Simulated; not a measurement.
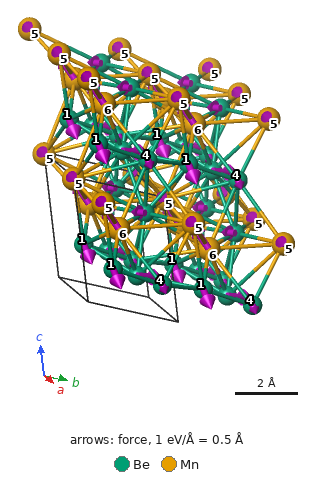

Starting geometry of solid MnBe₂ (built on the cubic Laves (C15)_227 type) (coarse preliminary run) with the computed forces as purple arrows. Style: ball-and-stick. Shown: the cell of the calculation, reduced to other axes, repeated 2 × 2 × 2 with one cell outlined, slightly off an axis. Lengths and directions refer to the drawn axes.

The calculation used an electronic-structure code, DFT PBE, scalar-relativistic, plane waves, PAW. Set-up: plane-wave cutoff 420 eV; k-point mesh 8 × 8 × 8; occupations gaussian; smearing width 0.1 eV; collinear spin; cell and atoms relaxed; force threshold 0.015 eV/Å; at most 120 steps.

### What follows when this structure is relaxed?

It isn't relaxed: the largest force vector, on a Be atom, is 2.20 eV/Å. The atoms end up moving mostly along the starting forces (cosine between the two patterns 0.88). The energy falls by 168 meV per atom in 3 accepted moves (4 points after the start). Largest force component: 1.9 eV/Å at the start, 0.0027 eV/Å at the end. The pressure goes from 1.66 to −0.04 GPa. At 1 point the geometry stayed and the basis and grid were re-selected for the new cell (energy shift of less than 0.05 meV per atom at most each time). The atom that moves furthest relative to the cell is a Be atom (0.32 Å along [1 2 1]). Largest moves by element: Be 0.32 Å, Mn 0.17 Å. Cell: a 4.080 → 4.166 Å (+2.1 %), b 4.163 → 4.167 Å (+0.1 %), c 4.229 → 4.167 Å (−1.5 %), α 91.9° → 90.0°, β 118.6° → 120.0°, γ 118.1° → 120.0°. Volume −2.5 %. Near-neighbour distances that change, for instance: Be–Mn 2.867 → 2.443 Å, Be–Mn 2.842 → 2.444 Å, Be–Mn 2.112 → 2.442 Å, Be–Mn 2.740 → 2.443 Å. The space group (tolerance 0.01 Å) goes from P1 (No. 1) to Fd-3m (No. 227). The run took 18 min on 1 thread of AMD EPYC 7R43 64-Core Processor (Zen 3), on a shared host, peak memory 1.2 GiB.
